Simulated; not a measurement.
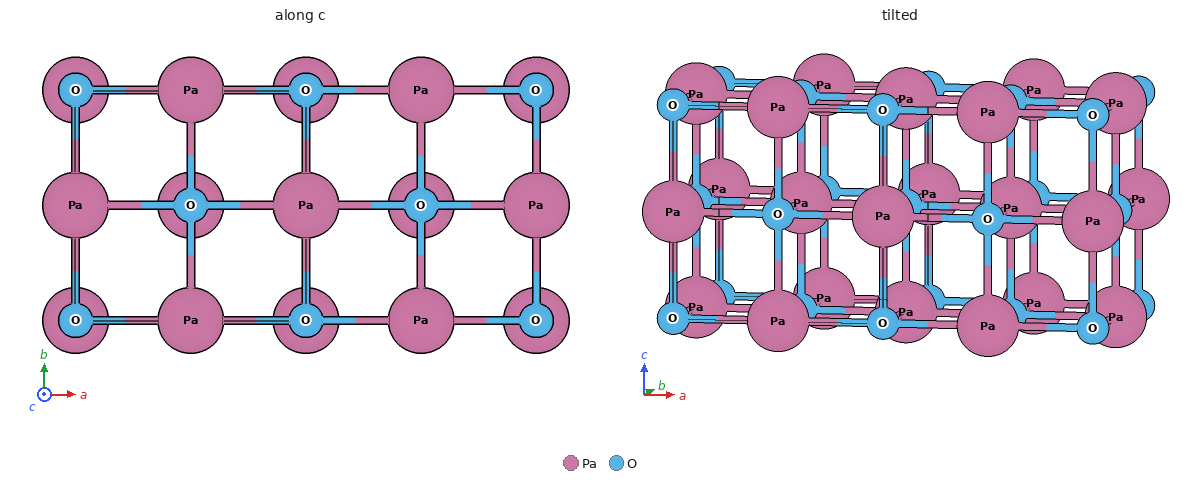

An orthographic ball-and-stick view of the structure, along the c axis and slightly off an axis. A block of 2×1×1 cells is shown, with one conventional unit cell in solid outline.

PaO, space group Fm-3m (No. 225), a = 5.07 Å, b = 5.07 Å, c = 5.07 Å, α = 90.00°, β = 90.00°, γ = 90.00°.

Electronic-structure method: DFT PBE+U, spin-orbit coupling, plane waves, PAW. Parameters: plane-wave cutoff 420 eV, k-points about 0.21 Å⁻¹ apart, Gaussian smearing of 0.05 eV, U_eff = 3.00 eV on Pa f, spinor wavefunctions.

> What does the calculation say: metal or gapped?

A metal: bands cross the Fermi level.

> State the hydrostatic pressure.

The computed pressure is -2.7 GPa (stretched: it would shrink).

It derives from a structure type known for this compound. The cell was then strained or its atoms displaced on purpose. The program was used for an electronic-structure calculation on it.

Cost: a run of the PBE+U single point with spin-orbit coupling behind this (2 atoms in its input) took 50 s of wall time on 4 threads (processor not recorded). The program was a development build.
